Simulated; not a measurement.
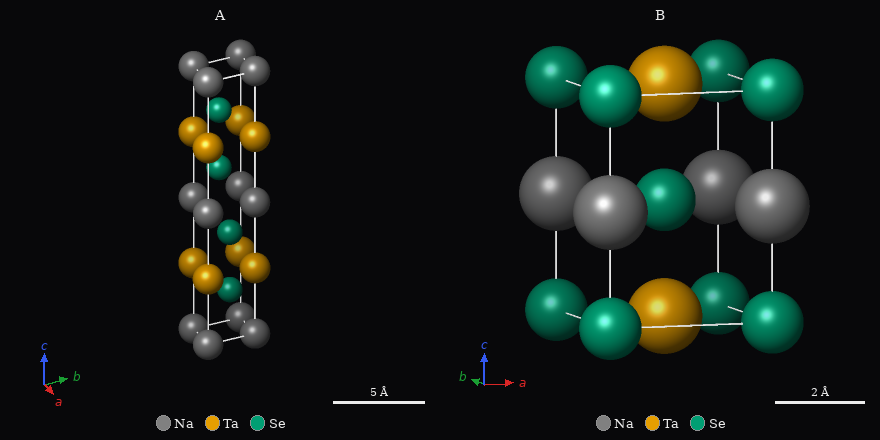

Two structures of NaTaSe$_{2}$, each relaxed to rest (conventional cells in solid outline, small ones repeated, not to one scale). Method: DFT PBE, scalar-relativistic, plane waves, PAW, without spin polarisation.

> Which two forms are compared?

A: 8 atoms a cell on a primitive hexagonal lattice, P6_3/mmc. B: 4 atoms a cell on a primitive tetragonal lattice, P4/mmm.

> Compare their energies: which is lower?

A is lower, by 516 meV/atom at this level of theory (energies at zero smearing). Volumes: A 20.6, B 19.8 Å³/atom.

One or both may be structure types tried for this composition rather than known phases.

Of two timed runs behind this (PBE cell relaxation), the shorter took 2 min of wall time and the longer 3.5 min, on one thread of AMD EPYC 7R43 (Zen 3) or Arm Neoverse V1. Shared hosts; development build.
